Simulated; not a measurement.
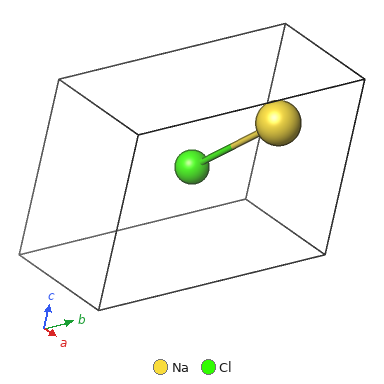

System: NaCl, space group F-43m (No. 216) (cell built by us, not taken from a database). The picture shows the cell.

Input file:
```
crystal:
  lattice:
    - [0.0, 3.1272075937, 3.1272075937]
    - [3.1272075937, 0.0, 3.1272075937]
    - [3.1272075937, 3.1272075937, 0.0]
  atoms:
    - { symbol: Na, position: [0.75, 0.75, 0.75] }
    - { symbol: Cl, position: [0.5, 0.5, 0.5] }
basis:
  ecutwfc: 420
kpoints:
  mp_grid: { grid: [8, 8, 8] }
hamiltonian:
  xc: pbe
scf:
  occupations: { method: fixed }
output:
  forces: true
  stress: true
  eigenvalues: true
  polarization: {}
elastic:
  mode: relaxed_ion
  stencil: two_point
```

Run as:
```bash
dft run input.yaml --threads 1 --pin off --max-ram 2048MiB --backend cpu --events-out ev --progress --plain --runs-dir out
```

Method: proper piezoelectric stress tensor of an insulator from Berry phases at small strains, Voigt columns xx yy zz yz xz xy, Cartesian axes of the cell vectors; plane waves with PAW datasets, Γ-centred k mesh. Level: PBE, no spin polarisation.

- wave cutoff: 420 eV
- k mesh: 8×8×8
- occupations: fixed
- pressure: 0 GPa
- ions: relaxed
- strain amplitude: 0.002

Predict the piezoelectric tensor e in Voigt notation.

The largest components, equal in size at 0.247 C/m², are e14, e25 and e36. Three components exceed 1 % of the largest: e14 = −0.247, e25 = −0.247, e36 = −0.247 C/m².

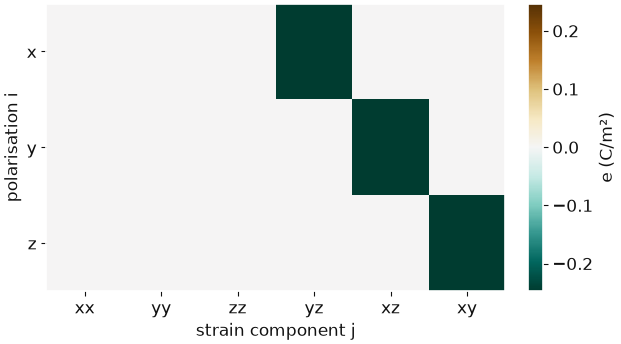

Cost: the PBE elastic-constant run behind this (2 atoms in its input) took 94 s on one thread of Arm Neoverse V2, with a peak memory of 0.5 GiB. The host was shared with other jobs. The program was a development build.
